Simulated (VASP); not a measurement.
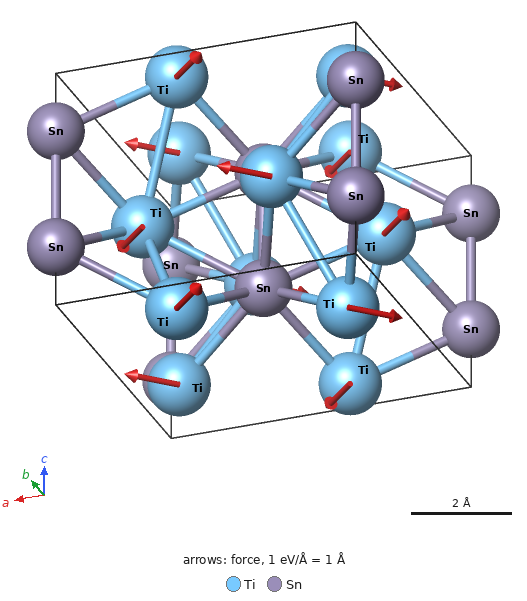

Starting geometry of solid Ti2Sn (a generated structure, set up in I4/mcm) with the computed forces as red arrows. Style: ball-and-stick. Shown: the conventional cell (2 times the calculation's cell), from a free direction. Lengths and directions refer to the drawn axes.

The run lets cell and atoms move.

These are results of Kohn-Sham DFT of a periodic cell, PBE, VASP PAW PBE potentials, recommended in VASP, not measurements.

Input file:
```
SYSTEM = Ti2Sn
PREC = Normal
ENCUT = 520
EDIFF = 1E-4
ISMEAR = 0
SIGMA = 0.15
LREAL = .FALSE.
LASPH = .TRUE.
NELM = 60
ALGO = Fast
ISIF = 3
LWAVE = .FALSE.
LCHARG = .FALSE.
GGA = PE
IBRION = 2
NSW = 24
EDIFFG = -0.08
```

Run as
```bash
cat potpaw_PBE.64/Ti_sv/POTCAR potpaw_PBE.64/Sn_d/POTCAR > POTCAR
mpirun -np 1 vasp_std > vasp.out
```

Is this structure relaxed? If not, where do the atoms go?

Answer. It isn't relaxed: the largest force vector, on Ti atoms, is 1.21 eV/Å. The atoms end up moving mostly along the starting forces (cosine between the two patterns 1.00). The largest moves relative to the cell, 0.13 Å, are those of Ti atoms. Sn stays in place. The volume changes by +7.9 %, with a = b 6.450 → 6.459 Å (+0.1 %), c 5.190 → 5.584 Å (+7.6 %). Near-neighbour distances that change, for instance: Ti–Ti 3.090 → 3.398 Å, Ti–Ti 2.882 → 2.631 Å, Sn–Sn 2.595 → 2.792 Å, Sn–Ti 2.755 → 2.846 Å. The space group stays I4/mcm (No. 140). The energy falls by 0.833 eV per cell of the calculation in 10 geometry steps. The largest force component goes from 0.85 to 0.0025 eV/Å. Pressure: 12.51 GPa at the start and 0.08 GPa at the end.

Cost: the PBE cell relaxation behind this (6 atoms in its input) needed 9 min on one MPI rank of Intel Xeon 6975P-C (Granite Rapids). The host was shared, so the time is rough.
